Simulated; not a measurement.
## Geometry relaxation, with input and output: CaAlSiH (part 2 of 2)

The same run, continued: CaAlSiH (8 atoms in the cell); DFT PBE, scalar-relativistic, plane waves, PAW, no spin polarisation; cutoff 420 eV, 10×10×6 k-mesh, Gaussian smearing of 0.1 eV. The structure was made by swapping elements on the sites of another compound; it need not be a known phase. It belongs to a series of runs on one base structure; here: LaNiPO type (P4/nmm, No. 129).

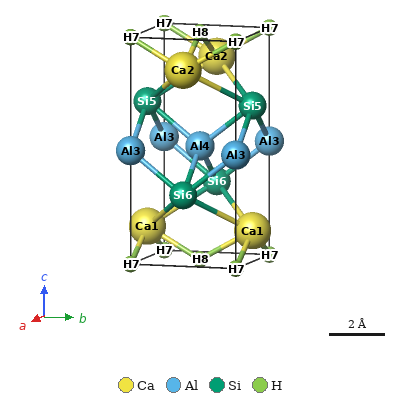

Figure 1. The geometry at step 4 of the log (ball-and-stick view of the cell of the calculation, seen slightly off an axis; atoms are numbered from 1 in the order of the input).

```
basis re-selected at this cell: Δ(F+E_penalty+E_count) = -4.423e-6 eV, ΔP = -0.000 GPa vs the last step (what re-selecting the basis moved, of the pressure what is left beyond the Pulay correction that the steps carried, after the strain that the cell walked since its last selection, with what the two solves' SCF thresholds leave and, on support functions, any second-order correction that the steps lacked; it is no measure of the basis error at this ecutwfc). The dense FFT grid was sized anew with the basis: this SCF ran on 27×27×60 points, the steps before it on 30×30×60, so part of this shift can come from that change (see relax.cell in the input reference). This SCF's stress stands 2.87e-2 GPa from its target on what of the cell is left free (relax.cell.stress_tol is 5.00e-2 GPa) and its largest allowed force component is 4.26e-3 eV/Å (relax.f_tol is 1.00e-2 eV/Å): within both
SCF converged after 5 iterations
Free energy (F): -6015.237953 eV
Harris-Foulkes:  -6015.237953 eV  (|F-HF|=1.27e-11)
Internal energy: -6015.231643 eV  (E = F + TS)
E sigma→0 (E₀):  -6015.234798 eV
Entropy (-TS):   -0.006310 eV (-0.789 meV/atom)
Fermi energy:    7.044592 eV
--- Per-component energies (eV) ---
  E_band       = -254.489448
  E_kinetic    = 710.065724
  E_local      = -1725.365359  (includes V_loc(G=0)·N_el)
  E_nonlocal   = 202.279814
  E_hartree    = 609.783524
  E_xc         = -483.661265
  E_vxc        = -518.824749  (∫ρ·V_xc dr)
  E_paw        = -3677.651823  (= ΣΔE_a)
  E_vpaw       = -142.209602  (= ΣTr[D̂ρ^β])
  E_aug_tail   = -0.002392  (compensation charges beyond the density's cutoff)
  E_ewald      = -1650.679865
  E_smearing   = -0.006310  (= −TS)
  E_closure    = 0.000000  (closes the sum)
  Σ components = -6015.237953   (vs F -6015.237953, Δ=0.00e0)
--- Forces (eV/Å), atoms counted from 1 ---
  atom   1  Ca     0.00000000     0.00000000    -0.00057972
  atom   2  Ca    -0.00000000    -0.00000000     0.00057972
  atom   3  Al     0.00000000    -0.00000000     0.00000000
  atom   4  Al    -0.00000000     0.00000000    -0.00000000
  atom   5  Si    -0.00000000    -0.00000000    -0.00425573
  atom   6  Si     0.00000000     0.00000000     0.00425573
  atom   7  H      0.00000000    -0.00000000     0.00000000
  atom   8  H     -0.00000000     0.00000000     0.00000000
  max |Σ_I F_I| component: 6.29e-18 eV/Å
--- Stress (GPa, compression-positive) ---
       -0.028687      -0.000000      -0.000000
       -0.000000      -0.028687       0.000000
       -0.000000       0.000000      -0.009355
  P = ⅓ Tr σ = -0.0222 GPa (-0.222 kbar)
--- Band table (eV; the first three rows and the last of 84) ---
  k-point 0: bands = ["-33.7646", "-33.7395", "-14.8922", "-14.7787", "-14.7667", "-14.7667", "-14.6946", "-14.6946", "-3.7512", "-1.0889", "1.1450", "4.3362", "4.5014", "4.5014", "4.9143", "5.4731", "6.9273", "6.9297", "6.9674", "6.9674", "8.3711", "10.2312", "10.2312", "10.5005", "10.9183", "11.2535"]
  k-point 1: bands = ["-33.7646", "-33.7395", "-14.8921", "-14.7788", "-14.7667", "-14.7667", "-14.6946", "-14.6946", "-3.7424", "-1.1522", "1.3182", "4.2454", "4.3440", "4.4990", "4.4990", "6.0981", "6.8303", "6.9805", "6.9805", "7.0445", "8.5850", "10.2289", "10.2289", "10.4070", "10.9339", "11.0743"]
  k-point 2: bands = ["-33.7646", "-33.7395", "-14.8917", "-14.7792", "-14.7667", "-14.7667", "-14.6946", "-14.6946", "-3.7243", "-1.2665", "1.7465", "3.4443", "4.3599", "4.4944", "4.4944", "6.5469", "6.6711", "7.0073", "7.0073", "7.5839", "9.0693", "10.0076", "10.2260", "10.2260", "10.7146", "10.7224"]
  k-point 83: bands = ["-33.7446", "-33.7446", "-14.8602", "-14.8602", "-14.8148", "-14.8148", "-14.7341", "-14.7341", "-0.5825", "-0.5825", "1.1866", "1.1866", "3.6124", "3.6124", "4.0436", "4.0436", "4.3075", "4.3075", "8.0071", "8.0071", "8.4947", "8.4947", "10.2146", "10.2146", "11.9358", "11.9358"]
--- Relaxed structure (5 steps of the walk, 5 accepted, 1 SCFs on fresh bases) ---
  F+E_penalty+E_count = -6015.23795293 eV   max|allowed force component| = 4.256e-3 eV/Å   (the final SCF, on the basis selected at the relaxed cell)
  cell:  # Å, volume = 135.6929 Å³
    - [4.025114182659589, -5.698431695607456e-35, -6.458222588355118e-34]
    - [2.469320401429898e-34, 4.025114182659589, 4.997999466355706e-34]
    - [-1.624174179059399e-33, 1.0175257877738198e-33, 8.375308218511544]
  atoms:
    - { symbol: Ca, position: [0.5, 2.693467572247726e-35, 0.13582148814532588] }
    - { symbol: Ca, position: [1.3184546945735859e-34, 0.5, 0.8641785118546742] }
    - { symbol: Al, position: [-6.249215640946536e-35, -5.614095060227189e-35, 0.5] }
    - { symbol: Al, position: [0.5, 0.5, 0.5] }
    - { symbol: Si, position: [0.5, -3.240505736662928e-35, 0.6869233840480099] }
    - { symbol: Si, position: [-3.6660828849113624e-34, 0.5, 0.3130766159519902] }
    - { symbol: H, position: [1.4964738938409054e-34, 4.844532896727838e-35, -4.9225191186014885e-20] }
    - { symbol: H, position: [0.5, 0.5, -4.922519118601552e-20] }
```

## Trajectory as extended XYZ (Å, eV, eV/Å), 6 frames, from step=1 to step=6
```
8
Lattice="4.0570 0.0000 0.0000 0.0000 4.0570 0.0000 0.0000 0.0000 8.2595" Properties=species:S:1:pos:R:3:forces:R:3 step=1 energy=-6015.22797 pressure_GPa=-0.20
Ca    2.0285    0.0000    1.1229    0.0000   0.0000  -0.0240
Ca    0.0000    2.0285    7.1366    0.0000   0.0000   0.0240
Al    0.0000    0.0000    4.1298    0.0000   0.0000   0.0000
Al    2.0285    2.0285    4.1298    0.0000   0.0000   0.0000
Si    2.0285    0.0000    5.6619    0.0000   0.0000   0.1770
Si    0.0000    2.0285    2.5976    0.0000   0.0000  -0.1770
H     0.0000    0.0000    0.0000    0.0000   0.0000   0.0000
H     2.0285    2.0285    0.0000    0.0000   0.0000   0.0000
8
Lattice="4.0084 0.0000 0.0000 0.0000 4.0084 0.0000 0.0000 0.0000 8.2823" Properties=species:S:1:pos:R:3:forces:R:3 step=2 energy=-6015.23030 pressure_GPa=0.77
Ca    2.0042    0.0000    1.1142    0.0000   0.0000   0.0436
Ca    0.0000    2.0042    7.1682    0.0000   0.0000  -0.0436
Al    0.0000    0.0000    4.1412    0.0000   0.0000   0.0000
Al    2.0042    2.0042    4.1412    0.0000   0.0000   0.0000
Si    2.0042    0.0000    5.7185    0.0000   0.0000  -0.0989
Si    0.0000    2.0042    2.5638    0.0000   0.0000   0.0989
H     0.0000    0.0000    0.0000    0.0000   0.0000   0.0000
H     2.0042    2.0042    0.0000    0.0000   0.0000   0.0000
8
Lattice="4.0299 0.0000 0.0000 0.0000 4.0299 0.0000 0.0000 0.0000 8.3317" Properties=species:S:1:pos:R:3:forces:R:3 step=3 energy=-6015.23761 pressure_GPa=0.04
Ca    2.0150    0.0000    1.1253    0.0000   0.0000   0.0226
Ca    0.0000    2.0150    7.2064    0.0000   0.0000  -0.0226
Al    0.0000    0.0000    4.1659    0.0000   0.0000   0.0000
Al    2.0150    2.0150    4.1659    0.0000   0.0000   0.0000
Si    2.0150    0.0000    5.7274    0.0000   0.0000   0.0114
Si    0.0000    2.0150    2.6043    0.0000   0.0000  -0.0114
H     0.0000    0.0000    0.0000    0.0000   0.0000   0.0000
H     2.0150    2.0150    0.0000    0.0000   0.0000   0.0000
8
Lattice="4.0271 0.0000 0.0000 0.0000 4.0271 0.0000 0.0000 0.0000 8.3535" Properties=species:S:1:pos:R:3:forces:R:3 step=4 energy=-6015.23782 pressure_GPa=0.00
Ca    2.0136    0.0000    1.1385    0.0000   0.0000  -0.0235
Ca    0.0000    2.0136    7.2150    0.0000   0.0000   0.0235
Al    0.0000    0.0000    4.1768    0.0000   0.0000   0.0000
Al    2.0136    2.0136    4.1768    0.0000   0.0000   0.0000
Si    2.0136    0.0000    5.7405    0.0000   0.0000  -0.0021
Si    0.0000    2.0136    2.6130    0.0000   0.0000   0.0021
H     0.0000    0.0000    0.0000    0.0000   0.0000   0.0000
H     2.0136    2.0136    0.0000    0.0000   0.0000   0.0000
8
Lattice="4.0251 0.0000 0.0000 0.0000 4.0251 0.0000 0.0000 0.0000 8.3753" Properties=species:S:1:pos:R:3:forces:R:3 step=5 energy=-6015.23795 pressure_GPa=-0.02
Ca    2.0126    0.0000    1.1375    0.0000   0.0000  -0.0005
Ca    0.0000    2.0126    7.2378    0.0000   0.0000   0.0005
Al    0.0000    0.0000    4.1877    0.0000   0.0000   0.0000
Al    2.0126    2.0126    4.1877    0.0000   0.0000   0.0000
Si    2.0126    0.0000    5.7532    0.0000   0.0000  -0.0042
Si    0.0000    2.0126    2.6221    0.0000   0.0000   0.0042
H     0.0000    0.0000    0.0000    0.0000   0.0000   0.0000
H     2.0126    2.0126    0.0000    0.0000   0.0000   0.0000
8
Lattice="4.0251 0.0000 0.0000 0.0000 4.0251 0.0000 0.0000 0.0000 8.3753" Properties=species:S:1:pos:R:3:forces:R:3 step=6 energy=-6015.23795 pressure_GPa=-0.02
Ca    2.0126    0.0000    1.1375    0.0000   0.0000  -0.0006
Ca    0.0000    2.0126    7.2378    0.0000   0.0000   0.0006
Al    0.0000    0.0000    4.1877    0.0000   0.0000   0.0000
Al    2.0126    2.0126    4.1877    0.0000   0.0000   0.0000
Si    2.0126    0.0000    5.7532    0.0000   0.0000  -0.0043
Si    0.0000    2.0126    2.6221    0.0000   0.0000   0.0043
H     0.0000    0.0000    0.0000    0.0000   0.0000   0.0000
H     2.0126    2.0126    0.0000    0.0000   0.0000   0.0000
```

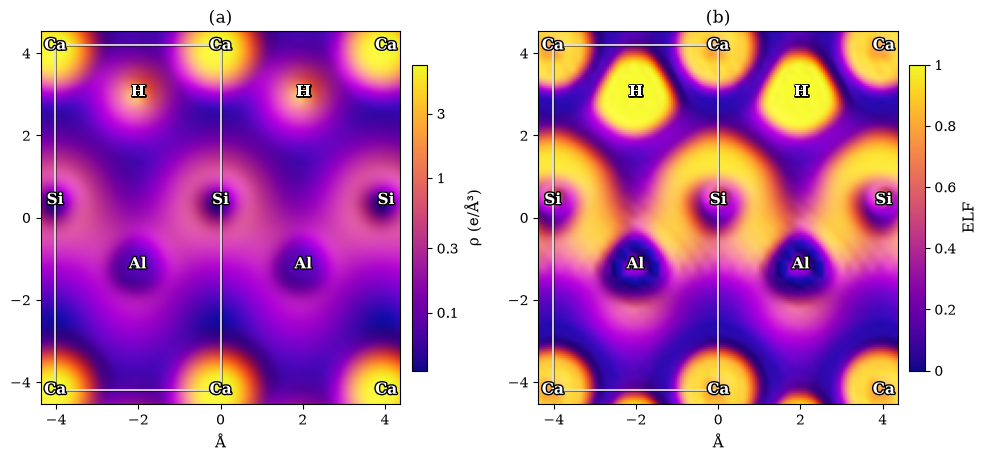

Figure 2. (a) valence electron density; (b) ELF on the (010) plane of the conventional cell. Ca–H (2.31 Å): ρ at the midpoint is about 0.2 e/Å³, with its minimum of 0.17 e/Å³ about 1.3 Å from Ca; the ELF climbs to about 1 towards the hydrogen, as it does in any bond to H. Away from the nuclei the density in this plane falls to 0.04 e/Å³ at its lowest. The strong features right at Ca lie inside the PAW spheres (semicore, d or f shells) and say nothing about bonding. The fields are those of the smooth PAW valence density.

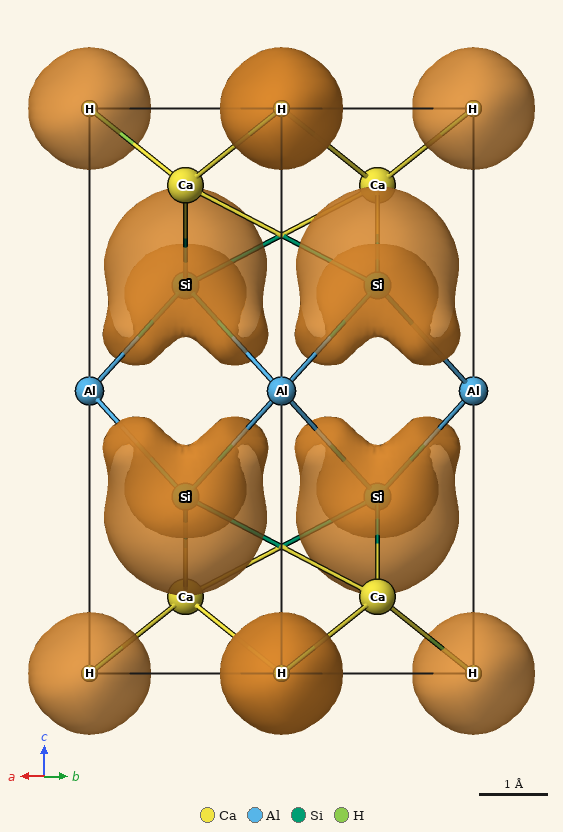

Figure 3. Isosurface of the ELF at 0.75 (orange), seen along [110]. Only the valence region is drawn (cores and ρ < 0.01 e/Å³ removed). Sticks mark near contacts. The outline is the cell set on symmetry axes. Values along the shortest contacts: Ca–H (2.31 Å): the ELF climbs to about 1 towards the hydrogen. Al–Si (2.55 Å): the ELF peaks at about 0.80 between the atoms (a covalent bond).

This output came from the following input.

## The input
```yaml
crystal:
  lattice:
    - [4.0569990884, 0.0, 0.0]
    - [0.0, 4.0569990884, 0.0]
    - [0.0, 0.0, 8.2595070712]
  atoms:
    - { symbol: Ca, position: [0.5, 0.0, 0.1359571397] }
    - { symbol: Ca, position: [0.0, 0.5, 0.8640428603] }
    - { symbol: Al, position: [0.0, 0.0, 0.5] }
    - { symbol: Al, position: [0.5, 0.5, 0.5] }
    - { symbol: Si, position: [0.5, 0.0, 0.685495739] }
    - { symbol: Si, position: [0.0, 0.5, 0.314504261] }
    - { symbol: H, position: [0.0, 0.0, 0.0] }
    - { symbol: H, position: [0.5, 0.5, 0.0] }
basis:
  ecutwfc: 420
kpoints:
  mp_grid: { grid: [10, 10, 6] }
hamiltonian:
  xc: pbe
scf:
  occupations: { method: gaussian, width: 0.1 }
output:
  forces: true
  stress: true
  eigenvalues: true
  write_density: true
  write_potential: true
  elf: true
  volumetric_format: npy
relax:
  adjacent_minimum: "off"
  f_tol: 0.01
  max_steps: 80
  cell: { stress_tol: 0.05 }
```

Command:
```bash
dft run input.yaml --threads 1 --pin off --max-ram 2560MiB --backend cpu --events-out ev --progress --plain --runs-dir out
```

## Key numbers

- outcome: converged
- space group (tolerance 0.01 Å): P4/nmm (129)
- electrons treated: 36
- free energy: −6015.2380 eV
- Fermi energy: 7.045 eV
- gap on the k-point mesh: none (metallic)
- pressure: −0.02 GPa
- final volume: 135.69 Å³
- largest force (length of the vector) at the end: 0.004 eV/Å
- final cell: a = 4.025 Å, b = 4.025 Å, c = 8.375 Å, α = 90.00°, β = 90.00°, γ = 90.00°
- hardware: 1 thread of Arm Neoverse V2, 24 GiB of memory available, shared host
- wall time: 99 s
- peak memory: 0.54 GiB
